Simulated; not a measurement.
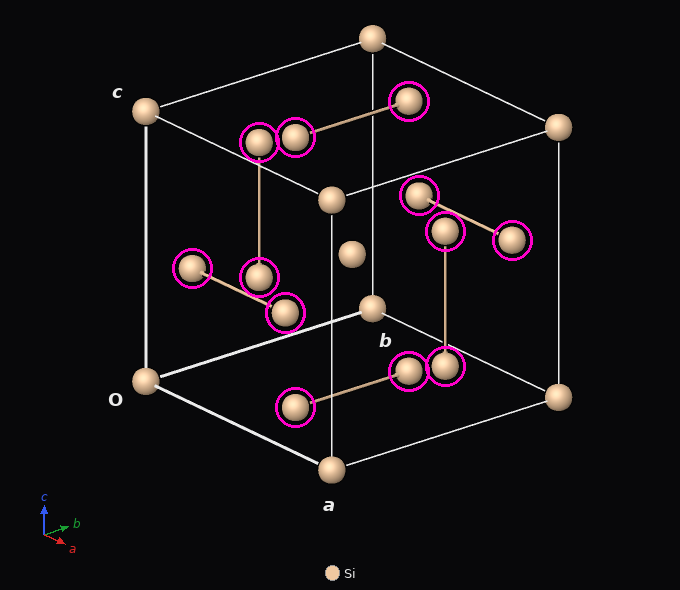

Crystal: Si, the geometry relaxed with DFT, PBE, plane waves (420 eV) with PAW, scalar-relativistic; the starting structure was generated, so it need not be a known form of this composition. One unit cell; the ringed atoms, with their copies on corners, edges and faces, form one crystallographic orbit. Geometry calculated from the standardised cell; symmetry tolerance 0.002 Å.

a = 4.915 Å, b = 4.915 Å, c = 4.915 Å, α = 90.00°, β = 90.00°, γ = 90.00°; space group Pm-3n, No. 223.

Which Wyckoff position do the ringed atoms fill?

Answer. Si on 6c, site symmetry -4m.2: 48 operations a cell over 8 that keep the site give 6 atoms, with 0 free parameters.

List their coordinates.

Answer. (1/4, 0, 1/2); (3/4, 0, 1/2); (1/2, 1/4, 0); (1/2, 3/4, 0); (0, 1/2, 1/4); (0, 1/2, 3/4).

Timing: the PBE relaxation behind this (8 atoms in its input) took 6.7 s of wall time on 2 threads (processor not recorded). The program was a development build.
